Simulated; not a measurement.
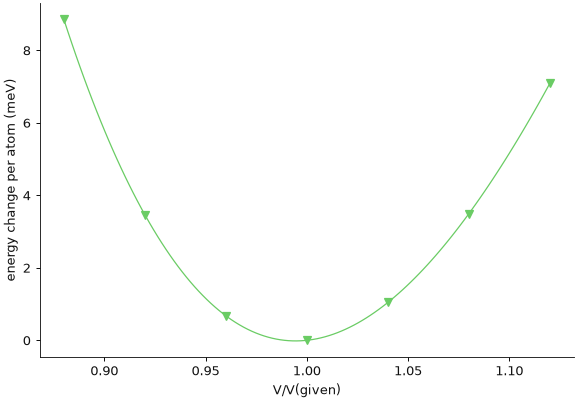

Caption: Energy change per atom against V/V(given) for K, space group Pm-3m (No. 221).

V(given) is 85.71 Å³/atom.

A third-order Birch–Murnaghan fit gives V0 = 85.23 Å³/atom, B0 = 2.05 GPa and B′ = 4.1. The energy change per atom is 8.86 meV at V/V(given) 0.88 and 7.09 meV at 1.12; the lowest computed point is at V/V(given) 1.00 (0.00 meV).

Calculation: plane-wave DFT, scalar-relativistic PAW made under PBE with cores redone for the functional, no dispersion; the given relaxed cell is scaled uniformly, energy at zero smearing counts from the unscaled cell, pressure at the given Fermi-Dirac smearing is positive in compression. Level: BLYP, no spin polarisation.

| setting | value |
| --- | --- |
| wave cutoff | 420 eV |
| smearing width | 0.1 eV |
| k mesh | 8×8×8 |

Cell as given: a = 4.409 Å, b = 4.409 Å, c = 4.409 Å, α = 90.00°, β = 90.00°, γ = 90.00°; 1 atom.

Input of one of the runs behind the figure:
```
crystal:
  lattice:
    - [4.3493841954, 0.0, 0.0]
    - [0.0, 4.3493841954, 0.0]
    - [0.0, 0.0, 4.3493841954]
  atoms:
    - { symbol: K, position: [0.0, 0.0, 0.0] }
hamiltonian:
  xc: blyp
  pseudopotentials:
    kind: paw
    paw:
      K: "pseudopotentials/K.paw"
basis:
  ecutwfc: 420
  fft_grid_basis: typed
kpoints:
  mp_grid: { grid: [8, 8, 8], shift: [0, 0, 0] }
magnetization:
  spin_polarized: false
scf:
  occupations: { method: fermi_dirac, width: 0.1 }
  lower_state_search: "off"
output:
  stress: true
```

Run times: 7 timed runs behind this (BLYP equation of state) took 0.84 to 1.3 s of wall time each (median 0.87 s), on 2 threads of Arm Neoverse V1. The hosts were shared, so the times are rough. The program was a development build.
